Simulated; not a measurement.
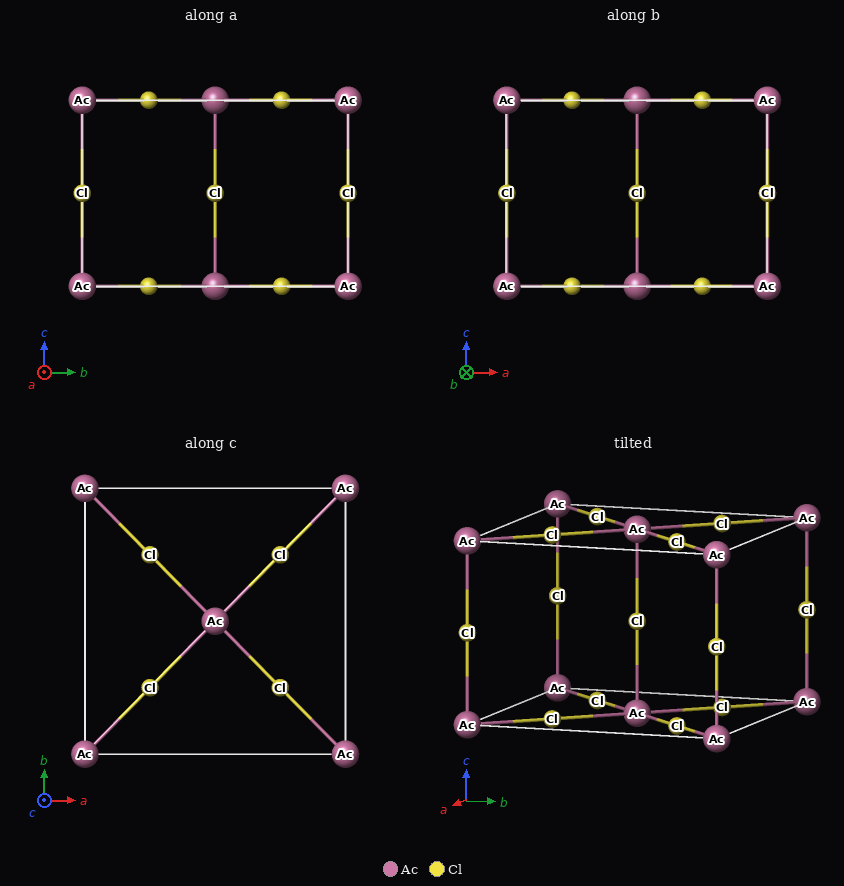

View along the a axis, along the b axis, along the c axis and slightly off an axis, drawn as a ball-and-stick model. The edges of the conventional unit cell are marked.

Lattice parameters: a = 8.086 Å, b = 8.250 Å, c = 5.776 Å, α = 90.00°, β = 90.00°, γ = 90.00°. Put a along x and b in the xy plane.

> Give the structure in the form of a POSCAR file.

```
Ac Cl
1.0
     8.086    0.000    0.000
     0.000    8.250    0.000
     0.000    0.000    5.776
Ac Cl
2 6
Direct
  0.0000 0.0000 0.0000
  0.5000 0.5000 0.0000
  0.2500 0.2500 0.0000
  0.0000 0.0000 0.5000
  0.7500 0.2500 0.0000
  0.7500 0.7500 0.0000
  0.5000 0.5000 0.5000
  0.2500 0.7500 0.0000
```

The starting point was a structure type filled with these elements by a generator (whether the compound takes this form wasn't checked). The cell was then strained or its atoms displaced on purpose. It was the input of a calculation with the program.

Timing: a run of the PBE single point behind this (4 atoms in its input) took 7.4 s on 2 threads of Arm Neoverse V1. The host was shared with other jobs. The program was a development build.
